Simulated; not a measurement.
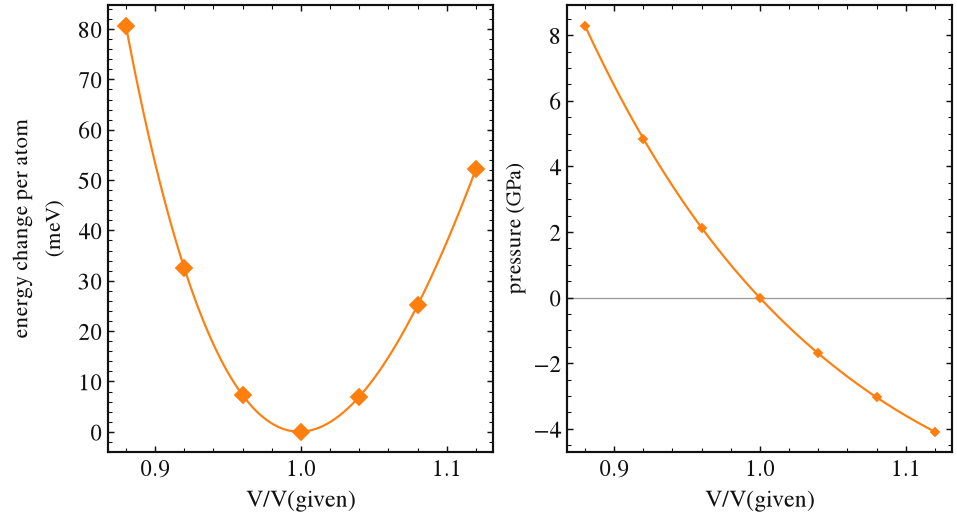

Computed with an electronic-structure code: plane-wave DFT, scalar-relativistic PAW made under PBE with cores redone for the functional, no dispersion; the given relaxed cell is scaled uniformly, energy at zero smearing counts from the unscaled cell, pressure at the given Fermi-Dirac smearing is positive in compression. Level: PBEsol, no spin polarisation.

wave cutoff 420 eV; smearing width 0.1 eV; k mesh 12×12×6.

Structure:
```cif
data_structure
_symmetry_space_group_name_H-M 'P 1'
_symmetry_Int_Tables_number 1
_cell_length_a 3.4762
_cell_length_b 3.4762
_cell_length_c 5.7014
_cell_angle_alpha 90.000
_cell_angle_beta 90.000
_cell_angle_gamma 120.000
_cell_volume 59.67
loop_
_atom_site_label
_atom_site_type_symbol
_atom_site_fract_x
_atom_site_fract_y
_atom_site_fract_z
_atom_site_occupancy
Pb1 Pb 0.33333 0.66667 0.25000 1
Pb2 Pb 0.66667 0.33333 0.75000 1
```

Caption: Energy change per atom and pressure against V/V(given) for Pb, space group P6_3/mmc (No. 194).

V(given) is 29.83 Å³/atom.

A third-order Birch–Murnaghan fit gives V0 = 29.80 Å³/atom, B0 = 47.7 GPa and B′ = 4.9. The energy change per atom is 80.66 meV at V/V(given) 0.88 and 52.16 meV at 1.12; the lowest computed point is at V/V(given) 1.00 (0.00 meV). The pressure falls from 8.29 GPa at V/V(given) 0.88 to −4.09 GPa at 1.12, and changes sign near 1.00.

Run times: 7 timed runs behind this (PBEsol equation of state; inputs of 2 atoms) took 3.4 to 6 s of wall time each (median 5.6 s), on 2 threads (processor not recorded). The program was a development build.
